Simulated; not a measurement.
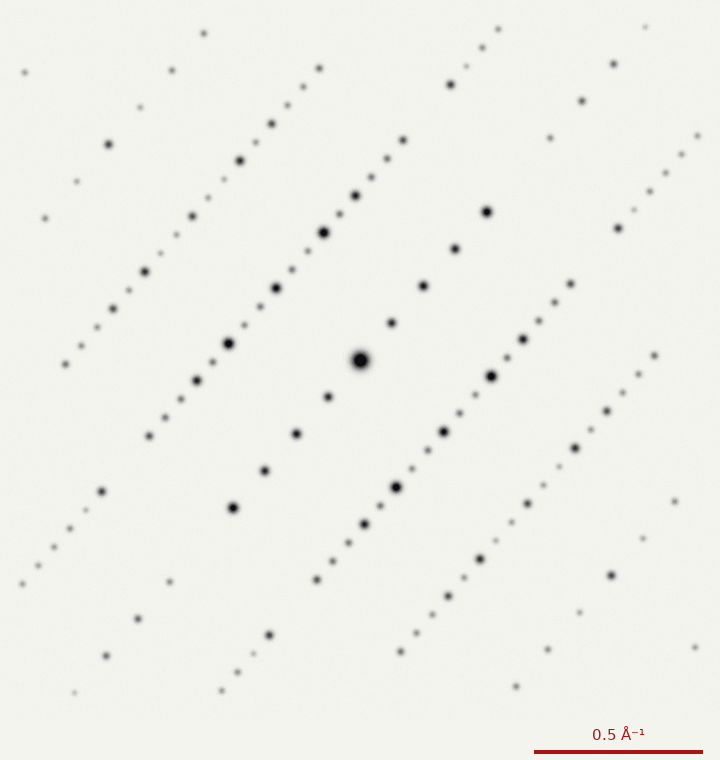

Simulated selected-area electron diffraction pattern (80 kV, kinematic approximation, thin crystal, B = 0.8 Å² for all atoms).

It belongs to Te2Mo, space group P6_3/mmc (No. 194), a = 3.505 Å, c = 13.752 Å (hexagonal axes). Structure: the end point of a relaxation (final pressure about 3.2 GPa) with the program, DFT, PAW plane waves, pbe; the starting structure was generated, so it need not be a known form of this composition.

Which low-index zone axis gives this pattern?

The spots form a rectangular net whose two shortest vectors correspond to d = 13.75 Å and 3.04 Å, 90.0° apart. They index as 0 0 1 (itself extinct) and 0 1 0, so the zone axis is ±[100] (or an equivalent direction of <100>).

Which reflections of this zone are missing, and why?

A screw axis and a glide plane both extinguish reflections such as 0 0 1, 0 0 3, 0 0 5; reflections such as 0 3 -1, 0 3 1, 0 3 -3 are allowed by the space group but vanish because the atoms sit on special positions; reflections such as 0 0 10, 0 1 -9, 0 1 9 are allowed but too weak to see at this display level. In a thicker crystal double diffraction can put intensity into those places emptied by glide planes or screw axes that lie on the net of the visible spots, but never into those emptied by centring.

Timing: the run behind this (6 atoms in its input) needed 47 s of wall time on 2 threads of Intel Xeon Platinum 8375C (Ice Lake), with a peak memory of 0.62 GiB. Launch command: `dft run input.yaml --threads 2 --pin off --max-ram 2560MiB --backend cpu --events-out ev --progress --plain --runs-dir out`. The host was shared, so the time is rough. The program was a development build.
